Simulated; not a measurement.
**SnBr₄: geometry relaxation**

SnBr₄ (5 atoms in the cell), computed with DFT PBE, scalar-relativistic, plane waves, PAW, no spin polarisation.

The structure was made by a generator, so it may or may not be a known phase.

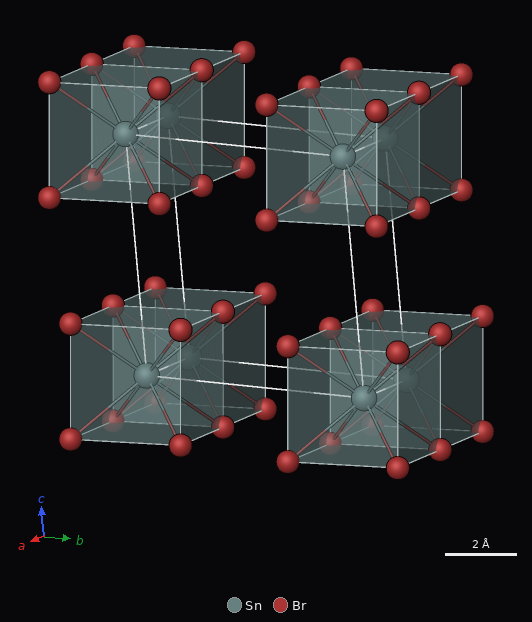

Fig. 1: The starting structure (polyhedral view of the reduced cell, seen slightly off an axis; polyhedra are completed across the faces of the cell). An atom can appear more than once, as a periodic image.

**Key numbers**

```csv
quantity,value
outcome,converged
space group (tolerance 0.01 Å),I4/mmm (139)
electrons treated,42
free energy,−17157.9927 eV
Fermi energy,1.720 eV
gap on the k-point mesh,none (metallic)
pressure,0.01 GPa
final volume,183.54 Å³
largest force (length of the vector) at the end,0.002 eV/Å
final cell,"a = 7.418 Å, b = 7.418 Å, c = 7.418 Å, α = 93.26°, β = 93.26°, γ = 152.42°"
hardware,"1 thread of Intel Xeon @ 2.70GHz, 189 GiB of memory available, shared host"
wall time,3.1 min
peak memory,1.1 GiB
```

**The input**
```yaml
crystal:
  lattice:
    - [-5.0957855454, 5.0957855454, 1.7653759842]
    - [5.0957855454, -5.0957855454, 1.7653759842]
    - [5.0957855454, 5.0957855454, -1.7653759842]
  atoms:
    - { symbol: Sn, position: [0.0, 0.0, 0.0] }
    - { symbol: Br, position: [0.2693401319, 0.5000814236, 0.7694215555] }
    - { symbol: Br, position: [0.7306598681, 0.4999185764, 0.2305784445] }
    - { symbol: Br, position: [0.5000814236, 0.7306598681, 0.2307412917] }
    - { symbol: Br, position: [0.4999185764, 0.2693401319, 0.7692587083] }
basis:
  ecutwfc: 420
kpoints:
  mp_grid: { grid: [12, 12, 12] }
hamiltonian:
  xc: pbe
scf:
  occupations: { method: gaussian, width: 0.1 }
output:
  forces: true
  stress: true
  eigenvalues: true
  write_density: true
  write_potential: true
  elf: true
  volumetric_format: npy
relax:
  adjacent_minimum: "off"
  f_tol: 0.01
  max_steps: 80
  cell: { stress_tol: 0.05 }
```

Run as:
```bash
dft run input.yaml --threads 1 --pin off --max-ram 2560MiB --backend cpu --events-out ev --progress --plain --runs-dir out
```

**Log**
```
basis.fft_grid_basis auto: the FFT boxes are laid along the combinations [[1, 1, 0], [0, 1, 0], [0, 0, 1]] of the cell's own vectors, 3.531, 7.420 and 7.420 Å long. The dense box has 24×50×50 points. Along the cell's own vectors, as sized, it would have 50×50×50, 2.08 times as many. Of the 8 symmetry operations that the crystal satisfies within crystal.symmetry.tolerance (time reversal apart; of a slab, those that keep its plane) the dense box along the cell's own vectors carries 8, and the one as laid loses 6 of those. basis.fft_grid_basis: typed keeps the cell's own vectors: state it where this run's energies or levels are differenced outside the engine with another run's, or held beside a run that keeps those vectors. Those combinations have planes normal to reciprocal vector 3, as the cell's own vectors have. Each planar average written beside output.write_density, output.write_potential has a row for each plane of the box: 50. The volumetric files lie along those combinations, not along the cell's own vectors: a cube or XSF file states them, and fields.json those of NumPy files.
Engine: dft, x86_64-unknown-linux-gnu
Pseudopotentials: kind: paw
Pseudopotential: Sn, paw, valence charge 14, recommended cutoff 420 eV (normal), Sn.paw
Pseudopotential: Br, paw, valence charge 7, recommended cutoff 420 eV (normal), Br.paw
Functional definition: PBE
  parameter kappa = 0.804
  parameter beta = 0.06672455060314922
  exchange = pbe_x(kappa = kappa, mu = beta*pi^2/3)
  correlation = pbe_c(beta = beta)
Crystal: 5 atoms, lattice volume = 183.366 Å³
Basis set: ecut = 420 eV, 3557 PW (Γ), FFT grids on a1+a2, a2, a3, exchange–correlation on 48×100×100 points (8 copies of the dense FFT grid, shifted against one another)
Bands: 26, of which v1, the nominal top of the filled ones, is band 21 counted from 1 (20 counted from 0)
Symmetry: 8 space group operations
Space group: I4/m (ITA 87), of the structure as read, at distance tolerance 5.7e-5 Å
k-points: 242 of 1728
Non-local potential: Sn, projectors of the file, l = 0: 2, l = 1: 2, l = 2: 2, l = 3: 2
Non-local potential: Br, projectors of the file, l = 0: 2, l = 1: 2, l = 2: 2
PAW form: soft (Blöchl's): semilocal exchange-correlation on the pseudo side does not see the compensation charge
PAW one-centre angular grid: Sn, 590 points (default); XC on 64 Gauss nodes
PAW one-centre angular grid: Br, 110 points (default); XC on 64 Gauss nodes
Initial density: superposition of atomic densities (neutral atoms: chi_scale 0, normalization atom), corrected by the library's trained network
Initial wavefunctions: pseudopotential atomic-orbital guess
Functional: x = pbe(κ = 0.804, μ = 0.2195149727645171), c = pbe(β = 0.06672455060314922)
SCF iter   1: F=—  HF=-17158.002281 eV  |F-HF|=—  |Δ(HF+E_count)|=         —  Δρ=4.84e-3  dr2=4.42e-2  ethr=1.77e-3  ⟨swp⟩=7.5  Hψ=33341  notcnv=0
preconditioner: auto → LDOS  [metal: Δε(μ)=0.002 eV  Ē_g=9.063 eV  σ=0.100 eV  W_gap=0.01  n_scr=28 (ndim 8)  ℏωp=15.5 eV  f_vac=0.146  D(μ)=7.31/eV (n_scr^D=60)  β→1.0]
SCF iter   2: F=—  HF=-17157.996247 eV  |F-HF|=—  |Δ(HF+E_count)|=   6.03e-3  Δρ=3.24e-3  dr2=1.54e-2  ethr=1.05e-4  ⟨swp⟩=2.1  Hψ=12975  notcnv=0  defer=68
SCF iter   3: F=—  HF=-17157.992513 eV  |F-HF|=—  |Δ(HF+E_count)|=   3.73e-3  Δρ=4.68e-4  dr2=5.23e-4  ethr=3.66e-5  ⟨swp⟩=2.5  Hψ=10684  notcnv=0  defer=68
SCF iter   4: F=—  HF=-17157.992511 eV  |F-HF|=—  |Δ(HF+E_count)|=   1.86e-6  Δρ=1.56e-4  dr2=6.22e-5  ethr=1.24e-6  ⟨swp⟩=2.0  Hψ=9297  notcnv=0  defer=68
SCF iter   5: F=—  HF=-17157.992519 eV  |F-HF|=—  |Δ(HF+E_count)|=   8.34e-6  Δρ=3.79e-5  dr2=3.22e-6  ethr=1.48e-7  ⟨swp⟩=2.0  Hψ=11384  notcnv=0  defer=68
SCF iter   6: F=—  HF=-17157.992519 eV  |F-HF|=—  |Δ(HF+E_count)|=   2.43e-7  Δρ=7.53e-6  dr2=1.04e-7  ethr=7.67e-9  ⟨swp⟩=2.6  Hψ=12263  notcnv=0  defer=68
SCF iter   7: F=-17157.992519 eV  HF=-17157.992519 eV  |F-HF|=3.09e-10  |Δ(HF+E_count)|=   1.43e-7  Δρ=2.15e-6  dr2=8.16e-9  ethr=2.38e-10  ⟨swp⟩=12.8  Hψ=50264  notcnv=0
SCF 1 converged in 7 iterations: F = -17157.992519 eV  dr2 = 8.16e-9
  greatest PAW one-centre occupation: 0.993 electrons in one spin orbital (limit 2), on the Sn atom at site 0 (counted from 0), in its partial waves of l = 2
relax step   1: F+E_penalty+E_count = -17157.99251894 eV  Δ(F+E_penalty+E_count) = +0.000e0 eV  max|allowed force component| = 1.143e-2 eV/Å  Δτ_max = 0.0000 Å  P = +0.067 GPa  Ω = 183.366 Å³  (7 SCF iters, dr2 threshold 1.00e-7 eV, accepted)
Crystal: 5 atoms, lattice volume = 183.540 Å³
Basis set: ecut = 420 eV, 3541 PW (Γ), FFT grids on a1+a2, a2, a3, exchange–correlation on 48×100×100 points (8 copies of the dense FFT grid, shifted against one another)
Initial density: handed on by an earlier stage of this run
Initial wavefunctions: those handed on with the density
iter 1 solved again at ethr=1.74e-7 eV; its pass at ethr=3.10e-3 eV (dr2=7.32e-5 eV) is discarded
SCF iter   1: F=—  HF=-17157.992662 eV  |F-HF|=—  |Δ(HF+E_count)|=         —  Δρ=1.57e-4  dr2=3.95e-5  ethr=1.74e-7  ⟨swp⟩=3.0  Hψ=36191  notcnv=0
preconditioner: auto → LDOS  [metal: Δε(μ)=0.002 eV  Ē_g=9.032 eV  σ=0.100 eV  W_gap=0.01  n_scr=28 (ndim 8)  ℏωp=15.5 eV  f_vac=0.145  D(μ)=7.65/eV (n_scr^D=60)  β→1.0]
SCF iter   2: F=—  HF=-17157.992686 eV  |F-HF|=—  |Δ(HF+E_count)|=   2.39e-5  Δρ=9.14e-5  dr2=1.54e-5  ethr=9.39e-8  ⟨swp⟩=2.0  Hψ=10237  notcnv=0
SCF iter   3: F=—  HF=-17157.992682 eV  |F-HF|=—  |Δ(HF+E_count)|=   3.63e-6  Δρ=1.10e-5  dr2=3.91e-7  ethr=3.67e-8  ⟨swp⟩=2.3  Hψ=9468  notcnv=0
SCF iter   4: F=—  HF=-17157.992682 eV  |F-HF|=—  |Δ(HF+E_count)|=   1.89e-8  Δρ=5.23e-6  dr2=4.96e-8  ethr=9.43e-11  ⟨swp⟩=12.6  Hψ=53177  notcnv=0
SCF iter   5: F=-17157.992682 eV  HF=-17157.992682 eV  |F-HF|=6.29e-10  |Δ(HF+E_count)|=   1.51e-9  Δρ=1.17e-6  dr2=2.98e-9  ethr=9.43e-11  ⟨swp⟩=8.9  Hψ=40753  notcnv=0
SCF 2 converged in 5 iterations: F = -17157.992682 eV  dr2 = 2.98e-9
relax step   2: F+E_penalty+E_count = -17157.99268231 eV  Δ(F+E_penalty+E_count) = -1.634e-4 eV  max|allowed force component| = 1.748e-3 eV/Å  Δτ_max = 0.0019 Å  P = +0.007 GPa  Ω = 183.540 Å³  energy of the carried Pulay correction = -1.781e-5 eV  (5 SCF iters, dr2 threshold 3.96e-8 eV, accepted)
Initial wavefunctions: pseudopotential atomic-orbital guess (no wavefunctions were taken with the density)
iter 1 solved again at ethr=4.06e-7 eV; its pass at ethr=3.10e-3 eV (dr2=1.71e-4 eV) is discarded
SCF iter   1: F=—  HF=-17157.992672 eV  |F-HF|=—  |Δ(HF+E_count)|=         —  Δρ=1.90e-6  dr2=3.15e-9  ethr=4.06e-7  ⟨swp⟩=4.6  Hψ=53834  notcnv=0
eigensolver tolerance schedule: the retry pair's looser diagonalisation over-reported the residual by 54066.99 of it (diagonalisation noise at an unbounded share of the residual, at the tolerance the schedule requests for it); recorded, not acted on — ethr = c·dr2/N_el stays at c = 1.0e-1
preconditioner: auto → LDOS  [metal: Δε(μ)=0.003 eV  Ē_g=9.031 eV  σ=0.100 eV  W_gap=0.02  n_scr=28 (ndim 8)  ℏωp=15.5 eV  f_vac=0.145  D(μ)=7.65/eV (n_scr^D=60)  β→1.0]
SCF iter   2: F=—  HF=-17157.992701 eV  |F-HF|=—  |Δ(HF+E_count)|=   2.88e-5  Δρ=1.96e-6  dr2=5.16e-9  ethr=7.51e-12  ⟨swp⟩=4.7  Hψ=20124  notcnv=0
SCF iter   3: F=—  HF=-17157.992701 eV  |F-HF|=—  |Δ(HF+E_count)|=  6.37e-10  Δρ=6.38e-7  dr2=5.31e-10  ethr=7.51e-12  ⟨swp⟩=2.9  Hψ=11269  notcnv=0
SCF iter   4: F=-17157.992701 eV  HF=-17157.992701 eV  |F-HF|=3.64e-11  |Δ(HF+E_count)|=  2.40e-10  Δρ=1.77e-7  dr2=2.37e-11  ethr=1.00e-12  ⟨swp⟩=7.9  Hψ=43084  notcnv=0
SCF 3 converged in 4 iterations: F = -17157.992701 eV  dr2 = 2.37e-11
relax step   3: F+E_penalty+E_count = -17157.99270103 eV  Δ(F+E_penalty+E_count) = -1.872e-5 eV  max|allowed force component| = 1.740e-3 eV/Å  Δτ_max = 0.0000 Å  P = +0.007 GPa  Ω = 183.540 Å³  stress off target by 3.59e-2 GPa  SCF on the basis re-selected at this cell (its energy is not comparable with the rows above)  (4 SCF iters)
```

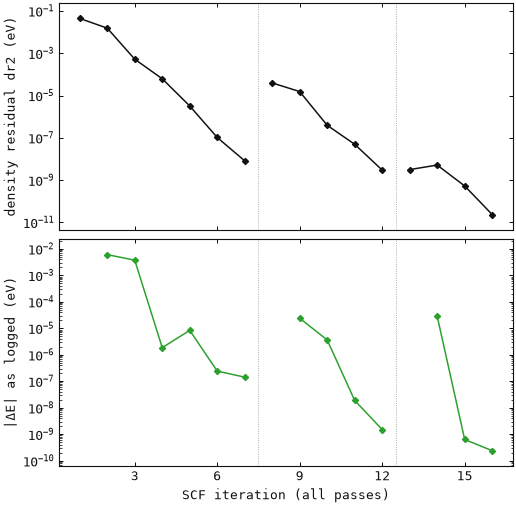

Fig. 2: Convergence of the self-consistent field: density residual dr2 and size of the energy change against the SCF iteration. The dotted lines part the SCF passes of the relaxation: geometry steps, rejected trials and re-solves on a re-selected basis. The passes take 7, 5 and 4 iterations.

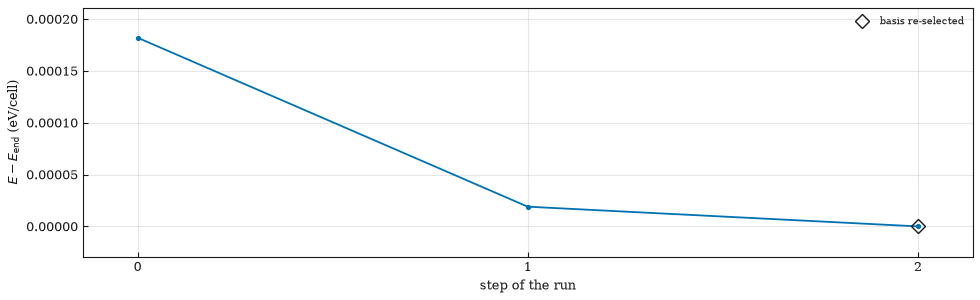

Fig. 3: Progress of the relaxation, step by step (the first geometry is step 0 here and step 1 in the log). The atoms keep their places relative to the cell (all moves are under 0.005 Å). The volume changes by +0.1 %, with a 3.531 → 3.536 Å (+0.2 %), b = c 7.420 → 7.418 Å (0.0 %). The space group stays I4/mmm (No. 139). After 1 geometry step the energy has fallen by 0.2 meV per cell of the calculation. The largest force component goes from 0.011 to 0.0017 eV/Å. The pressure goes from 0.07 to 0.01 GPa. A last SCF at the same geometry on a re-selected plane-wave basis shifts the energy by next to nothing (0.0 meV per cell of the calculation). (Atoms are counted from 1 in the order of the input.)

```
basis re-selected at this cell: Δ(F+E_penalty+E_count) = -1.872e-5 eV, ΔP = -0.000 GPa vs the last step (what re-selecting the basis moved, of the pressure what is left beyond the Pulay correction that the steps carried, after the strain that the cell walked since its last selection, with what the two solves' SCF thresholds leave and, on support functions, any second-order correction that the steps lacked; it is no measure of the basis error at this ecutwfc). This SCF's stress stands 3.59e-2 GPa from its target on what of the cell is left free (relax.cell.stress_tol is 5.00e-2 GPa) and its largest allowed force component is 1.74e-3 eV/Å (relax.f_tol is 1.00e-2 eV/Å): within both
SCF converged after 4 iterations
Free energy (F): -17157.992701 eV
Harris-Foulkes:  -17157.992701 eV  (|F-HF|=3.64e-11)
Internal energy: -17157.954455 eV  (E = F + TS)
E sigma→0 (E₀):  -17157.973578 eV
Entropy (-TS):   -0.038246 eV (-7.649 meV/atom)
Fermi energy:    1.720342 eV
--- Per-component energies (eV) ---
  E_band       = -298.120623
  E_kinetic    = 714.221657
  E_local      = -3094.247406  (includes V_loc(G=0)·N_el)
  E_nonlocal   = 249.108549
  E_hartree    = 1369.771645
  E_xc         = -1434.574623
  E_vxc        = -502.616120  (∫ρ·V_xc dr)
  E_paw        = -13124.794033  (= ΣΔE_a)
  E_vpaw       = -404.130700  (= ΣTr[D̂ρ^β])
  E_aug_tail   = -0.000001  (compensation charges beyond the density's cutoff)
  E_ewald      = -1837.440243
  E_smearing   = -0.038246  (= −TS)
  E_closure    = 0.000000  (closes the sum)
  Σ components = -17157.992701   (vs F -17157.992701, Δ=0.00e0)
--- Forces (eV/Å), atoms counted from 1 ---
  atom   1  Sn     0.00000000    -0.00000000     0.00000000
  atom   2  Br    -0.00002474    -0.00173969    -0.00000000
  atom   3  Br     0.00002474     0.00173969     0.00000000
  atom   4  Br     0.00173969    -0.00002474     0.00000000
  atom   5  Br    -0.00173969     0.00002474     0.00000000
  max |Σ_I F_I| component: 2.17e-19 eV/Å
--- Stress (GPa, compression-positive) ---
       -0.007490      -0.000000       0.000000
        0.000000      -0.007490       0.000000
        0.000000       0.000000       0.035943
  P = ⅓ Tr σ = 0.0070 GPa (0.070 kbar)
--- Band table (eV; the first three rows and the last of 242) ---
  k-point 0: bands = ["-19.5841", "-19.5135", "-19.5088", "-19.5088", "-19.5010", "-12.6703", "-12.0773", "-12.0773", "-11.6311", "-5.1845", "-1.4727", "-1.4727", "-1.0725", "0.7649", "1.0561", "1.0561", "1.1787", "1.4422", "1.4422", "1.5749", "1.6488", "1.7483", "6.0354", "6.0354", "7.5229", "7.5837"]
  k-point 1: bands = ["-19.5841", "-19.5135", "-19.5088", "-19.5088", "-19.5010", "-12.6677", "-12.0808", "-12.0748", "-11.6342", "-5.1797", "-1.4814", "-1.4554", "-1.0575", "0.7618", "0.9936", "1.0554", "1.1608", "1.4379", "1.4466", "1.6228", "1.6536", "1.7283", "6.0083", "6.0635", "7.5191", "7.6197"]
  k-point 2: bands = ["-19.5841", "-19.5135", "-19.5088", "-19.5088", "-19.5010", "-12.6605", "-12.0904", "-12.0677", "-11.6428", "-5.1664", "-1.5048", "-1.4063", "-1.0142", "0.7534", "0.8497", "1.0382", "1.1222", "1.4268", "1.4582", "1.6658", "1.6786", "1.7253", "5.9380", "6.1384", "7.5087", "7.7183"]
  k-point 241: bands = ["-19.5841", "-19.5135", "-19.5088", "-19.5088", "-19.5010", "-12.5877", "-12.0881", "-12.0881", "-11.7348", "-5.0458", "-1.2528", "-1.2528", "-0.4351", "0.3743", "0.4372", "0.4372", "0.6766", "1.0805", "1.4540", "1.4540", "1.7628", "2.2931", "6.2944", "6.2944", "7.4034", "8.5857"]
--- Relaxed structure (2 steps of the walk, 2 accepted, 1 SCFs on fresh bases) ---
  F+E_penalty+E_count = -17157.99270103 eV   max|allowed force component| = 1.740e-3 eV/Å   (the final SCF, on the basis selected at the relaxed cell)
  cell:  # Å, volume = 183.5404 Å³
    - [-5.0943484860222865, 5.0943484860222865, 1.7680494622314251]
    - [5.0943484860222865, -5.0943484860222865, 1.7680494622314251]
    - [5.0943484860222865, 5.0943484860222865, -1.7680494622314251]
  atoms:
    - { symbol: Sn, position: [4.2552896421012835e-21, 4.255289642101278e-21, 8.510579284202571e-21] }
    - { symbol: Br, position: [0.2691490948567946, 0.500078206249329, 0.7692273011061236] }
    - { symbol: Br, position: [0.7308509051432054, 0.4999217937506708, 0.23077269889387636] }
    - { symbol: Br, position: [0.500078206249329, 0.7308509051432054, 0.23092911139253447] }
    - { symbol: Br, position: [0.49992179375067075, 0.2691490948567946, 0.7690708886074653] }
```

**Trajectory as extended XYZ (Å, eV, eV/Å), 3 frames, from step=1 to step=3**
```
5
Lattice="-5.0958 5.0958 1.7654 5.0958 -5.0958 1.7654 5.0958 5.0958 -1.7654" Properties=species:S:1:pos:R:3:forces:R:3 step=1 energy=-17157.99252 pressure_GPa=0.07
Sn    0.0000    0.0000    0.0000    0.0000   0.0000   0.0000
Br    5.0966    2.7450    0.0000    0.0000  -0.0114   0.0000
Br   -0.0008    2.3508    1.7654    0.0000   0.0114   0.0000
Br    2.3508    0.0008    1.7654    0.0114   0.0000   0.0000
Br    2.7450    5.0950    0.0000   -0.0114   0.0000   0.0000
5
Lattice="-5.0943 5.0943 1.7680 5.0943 -5.0943 1.7680 5.0943 5.0943 -1.7680" Properties=species:S:1:pos:R:3:forces:R:3 step=2 energy=-17157.99268 pressure_GPa=0.01
Sn    0.0000    0.0000    0.0000    0.0000   0.0000   0.0000
Br    5.0951    2.7423    0.0000    0.0000  -0.0017   0.0000
Br   -0.0008    2.3521    1.7680    0.0000   0.0017   0.0000
Br    2.3521    0.0008    1.7680    0.0017   0.0000   0.0000
Br    2.7423    5.0936    0.0000   -0.0017   0.0000   0.0000
5
Lattice="-5.0943 5.0943 1.7680 5.0943 -5.0943 1.7680 5.0943 5.0943 -1.7680" Properties=species:S:1:pos:R:3:forces:R:3 step=3 energy=-17157.99270 pressure_GPa=0.01
Sn    0.0000    0.0000    0.0000    0.0000   0.0000   0.0000
Br    5.0951    2.7423    0.0000    0.0000  -0.0017   0.0000
Br   -0.0008    2.3521    1.7680    0.0000   0.0017   0.0000
Br    2.3521    0.0008    1.7680    0.0017   0.0000   0.0000
Br    2.7423    5.0936    0.0000   -0.0017   0.0000   0.0000
```

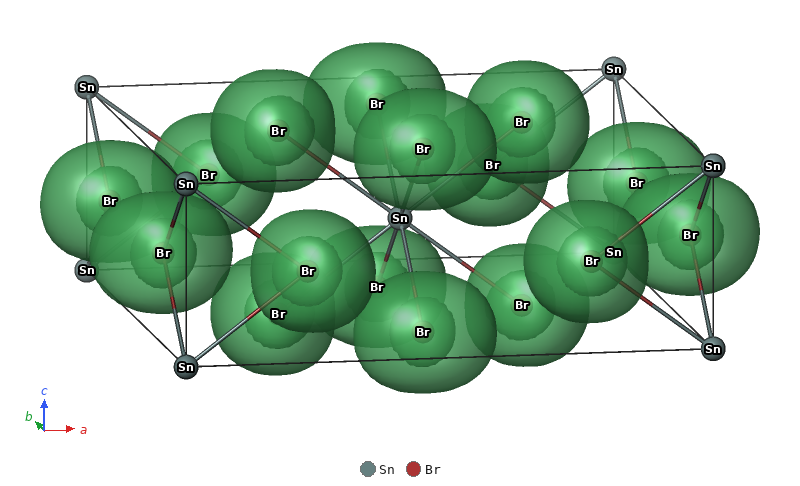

Fig. 4: Isosurface of the electron localisation function at 0.75 (green), seen slightly off an axis. Core shells and regions of very low density are left out. Sticks mark near contacts. The outline is the cell set on symmetry axes. Values along the shortest contacts: Sn–Br (2.94 Å): the ELF peaks at about 0.85 in the valence shell of Br, 0.9 Å from its nucleus, and drops to about 0.25 between the two atoms; no shared pair; the contact is polar. Core electrons are frozen (PAW), so the fields are smoothed inside the atomic spheres.

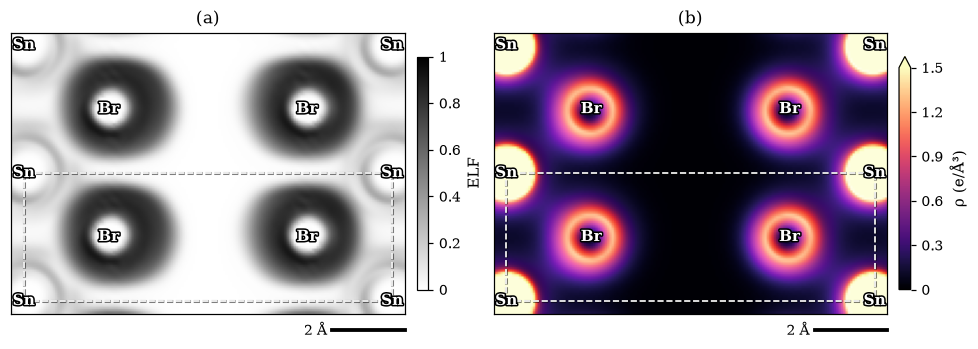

Fig. 5: (a) electron localisation function; (b) valence electron density on the (100) plane of the conventional cell. Sn–Br (2.94 Å): ρ is about 0.25 e/Å³ halfway; the ELF peaks at about 0.85 in the valence shell of Br, 0.9 Å from its nucleus, and drops to about 0.25 between the two atoms; a polar contact without a shared pair, in a metal. Away from the nuclei the density in this plane falls to 0.002 e/Å³ at its lowest.
